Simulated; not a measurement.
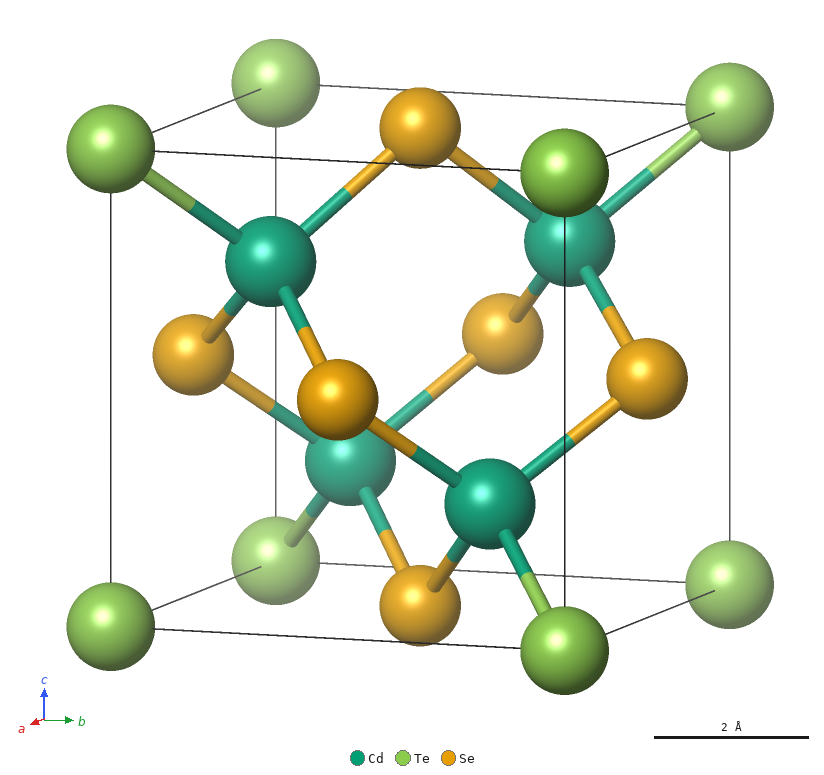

View slightly off an axis, drawn as a ball-and-stick model. Thin lines show the conventional unit cell, with boundary atoms drawn in all their periodic places. Cell: a = 6.30 Å, b = 6.30 Å, c = 6.30 Å, α = 90.00°, β = 90.00°, γ = 90.00°.

Starting structure: a structure type filled with these elements by a generator (whether the compound takes this form wasn't checked). Earlier steps of the study, as a rule a relaxation of our own, may have changed the cell and positions, so they can lie some per cent off the listed ones. It was run through an electronic-structure code as a DFT input.

Summary of the structure:

Answer. The compound is Cd4TeSe3. Its lattice is primitive cubic, its space group P-43m (No. 215). Atoms per cell: 8 (4 Cd, 1 Te, 3 Se). Cd bonds to three Se and one Te in a tetrahedral arrangement (about 2.7 Å to Se, 2.8 Å to Te). About every Te there are four Cd in a tetrahedral arrangement at about 2.8 Å. Each Se atom is coordinated by four Cd in a tetrahedral arrangement at about 2.7 Å. The bonds build a three-dimensional framework.

All computed values are from the program, DFT PBE, scalar-relativistic, plane waves, PAW. Settings: a basis cut at 420 eV, k-points on a 6×6×6 grid, Gaussian smearing of 0.02 eV, no spin polarisation.

How large a gap does the method give, if there is one?

Answer. A semiconductor at this level, with a gap of 0.43 eV, direct.

How are the electrons shared out in a Bader analysis?

Answer. Cd +0.67 e; Te -0.51 e; Se -0.73 e.

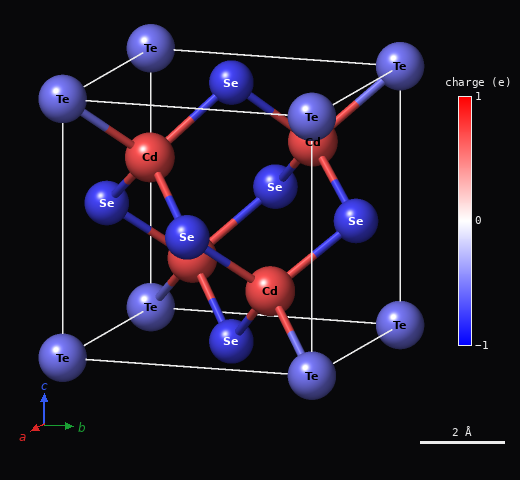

The atoms coloured by those charges. The run's cell of 8 atoms is drawn.

Do the forces and the stress vanish for this geometry?

Answer. Yes. All forces vanish to within 0.01 eV/Å. The pressure is 0.0 GPa, close to zero.

Timing: the PBE single point behind this (8 atoms in its input) needed 8.7 min of wall time on one thread of Intel Xeon at 2.5 GHz (Skylake/Cascade Lake), with a peak memory of 1.3 GiB. Launch command: `dft run input.yaml --threads 1 --pin off --max-ram 2560MiB --backend cpu --events-out ev --progress --plain --runs-dir out`. The host was shared, so the time is rough. The program was a development build.
